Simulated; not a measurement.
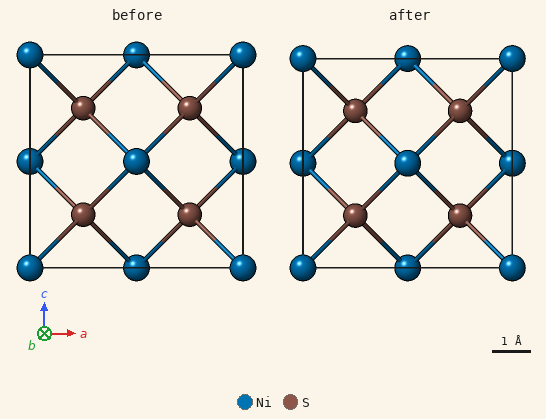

The structure of crystalline NiS2 (built on the fluorite type) before (left) and after (right) a relaxation, at one scale.

Style: ball-and-stick. Shown: the conventional cell (4 times the calculation's cell), along the b axis. Lengths and directions refer to the drawn axes.

Level of theory: DFT, PBEsol, plane waves, PAW. Set-up: plane-wave cutoff 420 eV; k-point mesh 6 × 6 × 6; occupations fermi dirac; smearing width 0.03 eV; no spin polarisation; cell and atoms relaxed; force threshold 0.01 eV/Å; at most 120 steps.

> Summarise the run.

The atoms keep their places relative to the cell (all moves are under 0.005 Å). The drawn cell changes as follows: a = b = c 5.702 → 5.605 Å (−1.7 %); the volume changes by −5.0 %. Among the contacts that change: Ni–S 2.469 → 2.427 Å. The space group stays Fm-3m (No. 225). Over 3 accepted moves (4 points after the start) the energy falls by 44.1 meV per cell of the calculation. All forces vanish by symmetry, so only the cell relaxes. The pressure goes from −5.81 to 0.01 GPa. The SCF was repeated once at an unchanged geometry on a basis and grid sized afresh for the cell, which shifted the energy by 0.3 meV per cell of the calculation at most.

Limits of the set-up: an element that often carries a moment was run without spin polarisation.

Cost: the PBEsol relaxation behind this (3 atoms in its input) took 3.2 s (wall time) on 2 threads of Arm Neoverse V1, with a peak memory of 0.31 GiB. The command was `dft run input.yaml --threads 2 --pin off --max-ram 2211MiB --backend cpu --events-out ev --progress --plain --runs-dir out`. The host was shared with other jobs. The program was a development build.
